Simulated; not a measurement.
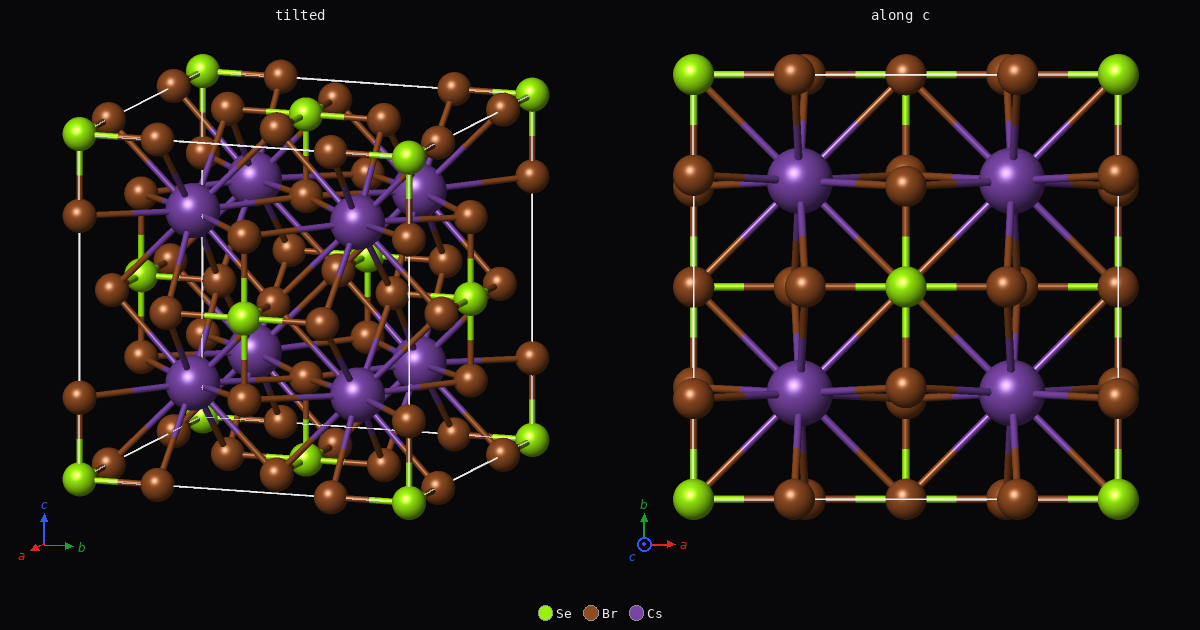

We look at a ball-and-stick model of the crystal slightly off an axis and along the c axis. The parallelepiped is the conventional unit cell. Cell: a = 10.94 Å, b = 10.94 Å, c = 10.94 Å, α = 90.00°, β = 90.00°, γ = 90.00°.

Shown is a generated cell, made by putting these elements into a known structure type (the compound may or may not exist in this form), as it stood before any relaxation. It was run through an electronic-structure code as a DFT input.

**Explain the picture.**

Its composition is Cs2SeBr6. It belongs to space group Fm-3m (No. 225) and has a face-centred cubic lattice. The cell has 36 atoms, namely 8 Cs, 4 Se, 24 Br. The coordination shell of Se holds six Br in an octahedral arrangement at about 2.6 Å. The Br atoms are each bonded to four Cs and one Se in a distorted square pyramidal arrangement (about 3.9 Å to Cs, 2.6 Å to Se). The neighbours of Cs are twelve Br in a cuboctahedral arrangement at about 3.9 Å. With all bonds counted the structure is a three-dimensional framework. Leaving out the bonds to Cs, what remains is separate SeBr6 groups.

Setup: unnamed code, DFT, PAW plane waves, r2SCAN; plane waves up to 500 eV, k-points about 0.25 Å⁻¹ apart, Gaussian smearing of 0.011 eV, no spin polarisation.

**What is the band gap, if any?**

A semiconductor at this level, with a gap of 2.17 eV on the k-mesh.

**How charged are the atoms, by the Bader scheme?**

Cs +0.87 e; Se +0.88 e; Br -0.44 e.

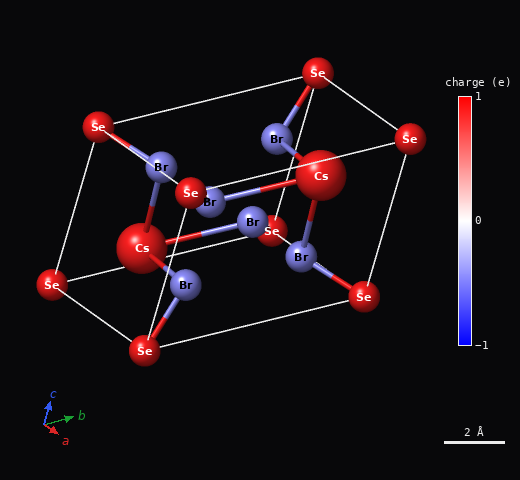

The atoms coloured by those charges. The run's cell of 9 atoms is drawn, so axes and origin can differ from the first picture.

**Is the structure in equilibrium?**

No. The largest force is 0.06 eV/Å, on Br. The pressure is 0.0 GPa, close to zero.

The run behind this (9 atoms in its input) took 90 s on one thread (processor not recorded). The program was a development build.
